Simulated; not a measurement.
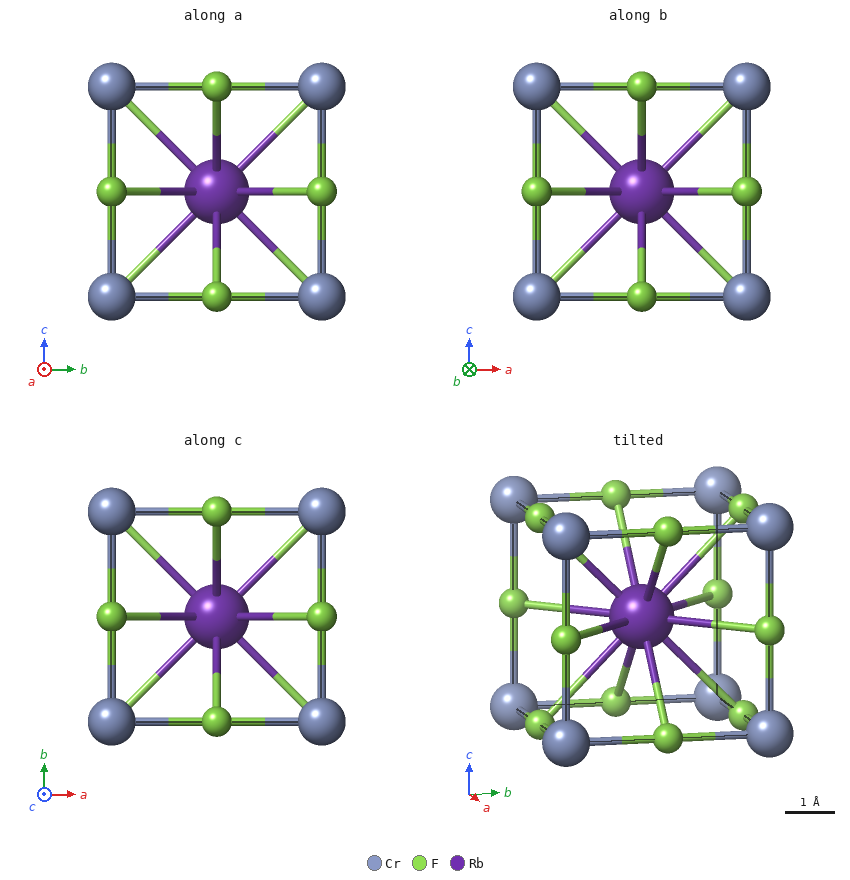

The image is a ball-and-stick drawing of a crystal, viewed along the a axis, along the b axis, along the c axis and slightly off an axis. The conventional unit cell is outlined; an atom on or near a face, edge or corner is repeated at each equivalent position.

Lattice parameters: a = 4.341 Å, b = 4.341 Å, c = 4.341 Å, α = 90.00°, β = 90.00°, γ = 90.00°.

Q: Write the structure as a table of Wyckoff sites.

A: Space group Pm-3m (No. 221).
```
atom  site       x       y       z
  Cr    1a  0.0000  0.0000  0.0000
   F    3d  0.5000  0.0000  0.0000
  Rb    1b  0.5000  0.5000  0.5000
```

About the cell: it is a generated cell, made by putting these elements into a known structure type (the compound may or may not exist in this form), and it is unrelaxed. It went into a calculation with the program.

Run time: the run behind this (5 atoms in its input) took 43 s of wall time on one thread of Intel Xeon Platinum 8488C (Sapphire Rapids). The host was shared, and the program was a development build.
